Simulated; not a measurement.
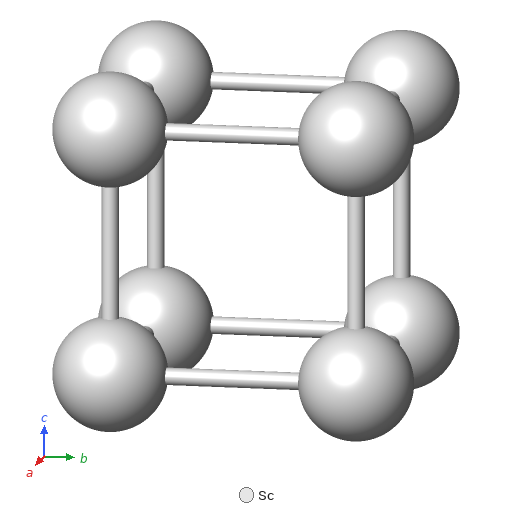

System: Sc, space group Pm-3m (No. 221). The picture shows the conventional cell.

Structure:
```
CELL_PARAMETERS angstrom
2.85445 0.00000 0.00000
0.00000 2.85445 0.00000
0.00000 0.00000 2.85445
ATOMIC_POSITIONS crystal
Sc 0.00000 0.00000 0.00000
```

Computed with an electronic-structure code: plane-wave DFT, scalar-relativistic PAW made under PBE with cores redone for the functional, no dispersion; the given relaxed cell is scaled uniformly, energy at zero smearing counts from the unscaled cell, pressure at the given Fermi-Dirac smearing is positive in compression. Level: LDA, no spin polarisation.

```csv
setting,value
wave cutoff,420 eV
smearing width,0.1 eV
k mesh,12×12×12
```

V(given) is 23.26 Å³/atom; the printed pressures vanish at a volume slightly off the minimum of the energy fit, as a finite basis (Pulay stress) and smearing make them.

Describe the result: the energy change per atom and pressure against V/V(given). The V/V(given) takes the values 0.88, 0.92, 0.96, 1.00, 1.04, 1.08, 1.12.

A third-order Birch–Murnaghan fit gives V0 = 23.07 Å³/atom, B0 = 39.8 GPa. The energy change per atom is 42.29 meV at V/V(given) 0.88 and 40.42 meV at 1.12; the lowest computed point is at V/V(given) 1.00 (0.00 meV). The pressure falls from 5.99 GPa at V/V(given) 0.88 to −3.86 GPa at 1.12, and changes sign near 1.00.

| V/V(given) | energy change per atom (meV) | pressure (GPa) |
| --- | --- | --- |
| 0.88 | 42.29 | 5.99 |
| 0.92 | 16.37 | 3.64 |
| 0.96 | 2.88 | 1.64 |
| 1.00 | 0.00 | −0.08 |
| 1.04 | 6.16 | −1.54 |
| 1.08 | 20.01 | −2.79 |
| 1.12 | 40.42 | −3.86 |

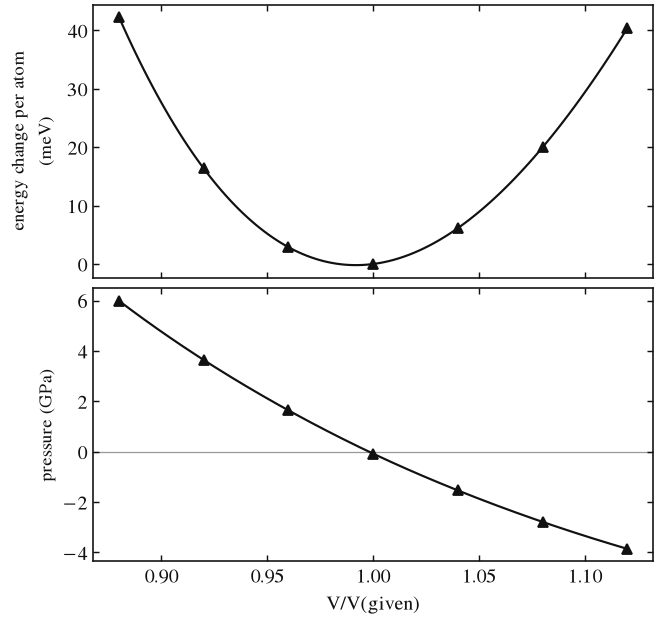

Timing: 7 timed runs behind this needed 0.53 to 0.76 s of wall time each (median 0.56 s), on 2 threads (processor not recorded). The program was a development build.
